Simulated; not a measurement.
System: SnO₂, space group P4_2/nmc (No. 137) (cell built by us, not taken from a database).

The given structure:
```xyz
6
Lattice="3.5490 0.0000 0.0000 0.0000 3.5490 0.0000 0.0000 0.0000 5.4293" Properties=species:S:1:pos:R:3 pbc="T T T"
Sn    1.7745    1.7745    2.7146
Sn    0.0000    0.0000    0.0000
O     0.0000    1.7745    3.6764
O     1.7745    0.0000    4.4675
O     1.7745    0.0000    1.7528
O     0.0000    1.7745    0.9618
```

Calculation: Born effective charges by linear response at the zone centre, in units of the proton charge, Cartesian axes of the given cell; DFT, r2SCAN, plane waves, PAW. Level: r2SCAN, no spin polarisation.

periodic directions 3; potentials PAW; wave cutoff 500 eV; k mesh 6×6×4.

What does the calculation give for the mean Born effective charge of each atom? The cases: Sn 1; Sn 2; O 1; O 2; O 3; O 4.

Sn 1 and Sn 2 share the largest size, 4.45 e, and the charges add up to 0.00 e. O 1, O 2, O 3 and O 4 are equally anisotropic; for O 1: its diagonal components run from −2.54 to −1.89 e. The Born charge xx, in e, is 4.422 for Sn 1, 4.422 for Sn 2, −2.537 for O 1, −2.537 for O 2, −1.885 for O 3 and −1.885 for O 4. The Born charge zz, in e, is 4.506 for Sn 1, 4.506 for Sn 2, −2.253 for O 1, −2.253 for O 2, −2.253 for O 3 and −2.253 for O 4.

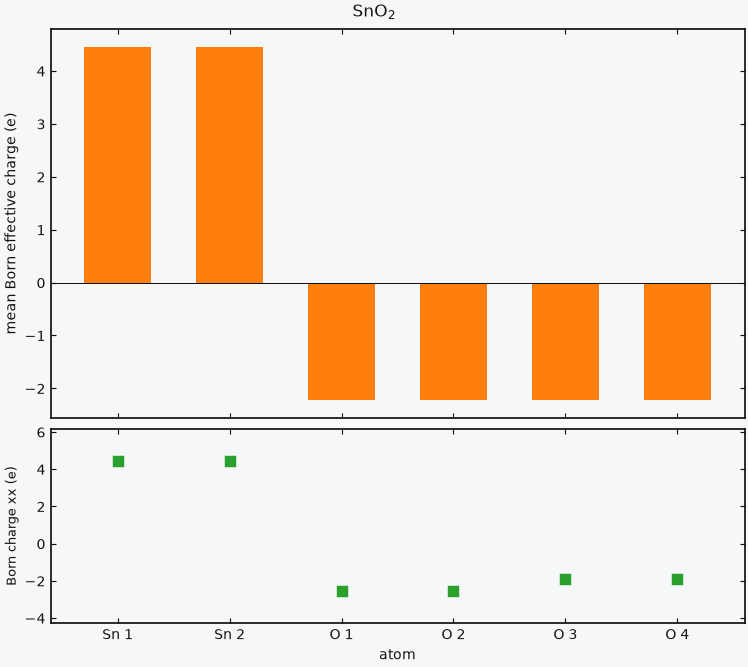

Limits of the calculation: empty bands loosely converged; reference bands not vouched for.

The run behind this (6 atoms in its input) took 28 s on one NVIDIA H100 GPU, with 2 threads of AMD EPYC 7R13 (Zen 3). The host was shared, so the time is rough. The program was a development build.
